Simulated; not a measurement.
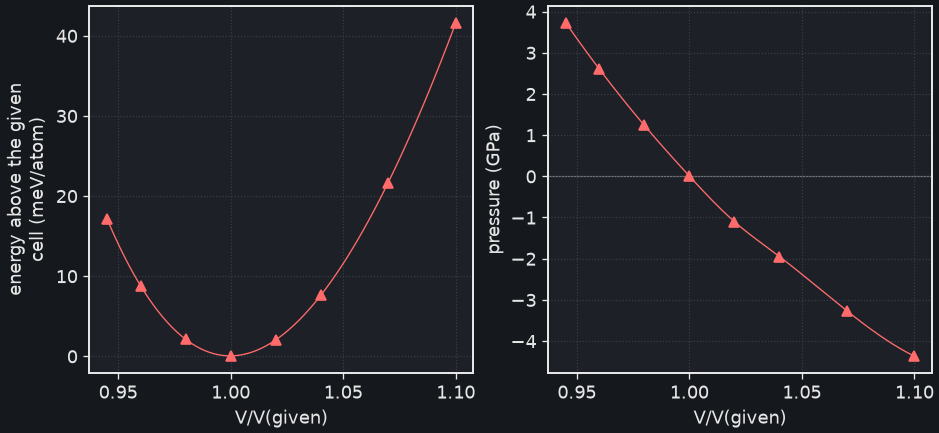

The figure shows the energy above the given cell and pressure against V/V(given) for LuSb, space group P6_3/mmc (No. 194) (cell built by us, not taken from a database).

Cell as given: a = 4.310 Å, b = 4.310 Å, c = 7.044 Å, α = 90.00°, β = 90.00°, γ = 120.00°; 4 atoms.

Method: plane-wave density functional theory, PAW datasets, Gaussian smearing 0.05 eV: equation of state, the given cell scaled in volume with shape and atoms relaxed at each volume (as far as symmetry leaves them free); third-order Birch-Murnaghan fit. Level: PBE, no spin polarisation.

| setting | value |
| --- | --- |
| PAW set | soft_2 |
| wave cutoff | 420 eV |
| k mesh | 8×8×6 |
| symmetry use | detected |

V(given) is 28.33 Å³/atom.

**What equilibrium volume and bulk modulus follow from the curve?**

A third-order Birch–Murnaghan fit gives V0 = 28.33 Å³/atom, B0 = 57.3 GPa and B′ = 5.4.

**What does the pressure do across the range?**

It falls from 3.732 GPa at V/V(given) 0.945 to −4.369 GPa at 1.100, and changes sign near 1.000.

The computed values:

| V/V(given) | energy above the given cell (meV/atom) | pressure (GPa) |
| --- | --- | --- |
| 0.945 | 17.17 | 3.732 |
| 0.960 | 8.80 | 2.602 |
| 0.980 | 2.10 | 1.236 |
| 1.000 | 0.00 | 0.004 |
| 1.020 | 2.05 | −1.101 |
| 1.040 | 7.70 | −1.949 |
| 1.070 | 21.61 | −3.269 |
| 1.100 | 41.64 | −4.369 |

Wall times with 4 atoms in the input, where recorded: PBE fixed-volume relaxation (7 runs), 12 to 26 s each; PBE single point, 28 s. They ran on 2 threads of Intel Xeon 6975P-C (Granite Rapids). Launch command: `dft run input.yaml --threads 2 --pin off --max-ram 2662MiB --backend cpu --events-out ev --progress --plain --runs-dir out`. Each time covers all that its run computed. The hosts were shared with other jobs. The program was a development build.
